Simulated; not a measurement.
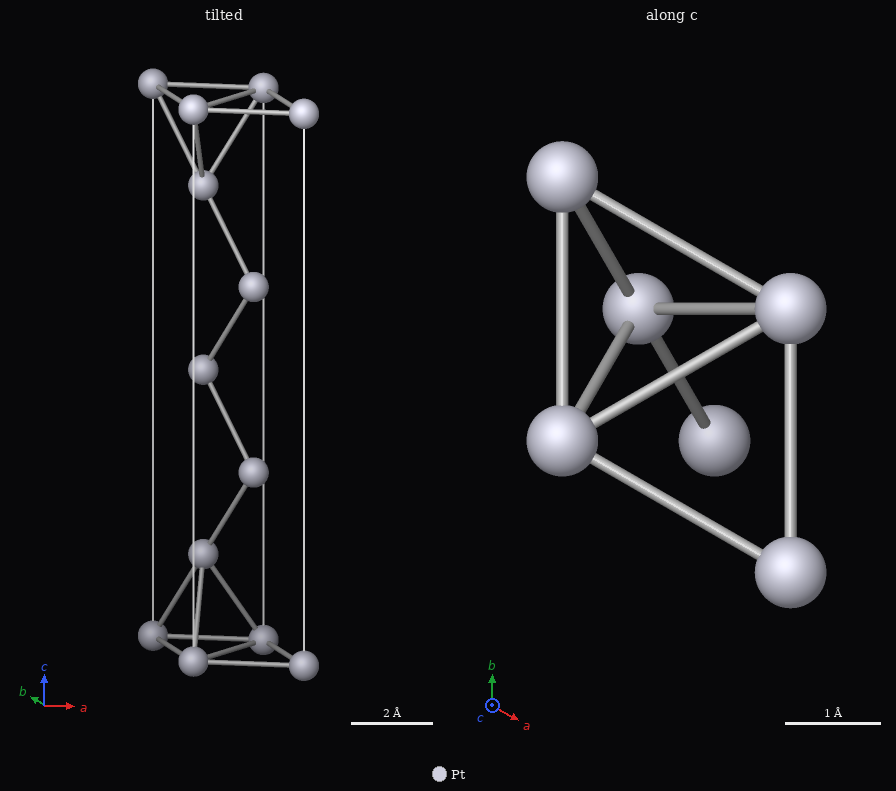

View slightly off an axis and along the c axis, drawn as a ball-and-stick model. The wireframe shows the conventional unit cell.

Pt, space group P-6m2 (No. 187), a = 2.77 Å, b = 2.77 Å, c = 14.14 Å, α = 90.00°, β = 90.00°, γ = 120.00°.

Computational set-up: DFT PBE, scalar-relativistic, plane waves, PAW, an energy cutoff of 420 eV, k-points on a 30×30×8 grid, Gaussian smearing of 0.1 eV, no spin polarisation.

Question: Is the electronic structure metallic or gapped?

Answer: No gap: in this calculation bands cross the Fermi level.

Question: How far is the cell from zero pressure?

Answer: The computed pressure is 0.0 GPa, close to zero.

Starting structure: a structure type filled with this element by a generator (whether the element takes this form wasn't checked). Earlier steps of the study may have refined or changed the cell and positions. The program was used for an electronic-structure calculation on it.

Cost: the PBE single point behind this (6 atoms in its input) took 6.2 min of wall time on one thread of Intel Xeon at 2.5 GHz (Skylake/Cascade Lake), with a peak memory of 1.8 GiB. The host was shared with other jobs. The program was a development build.
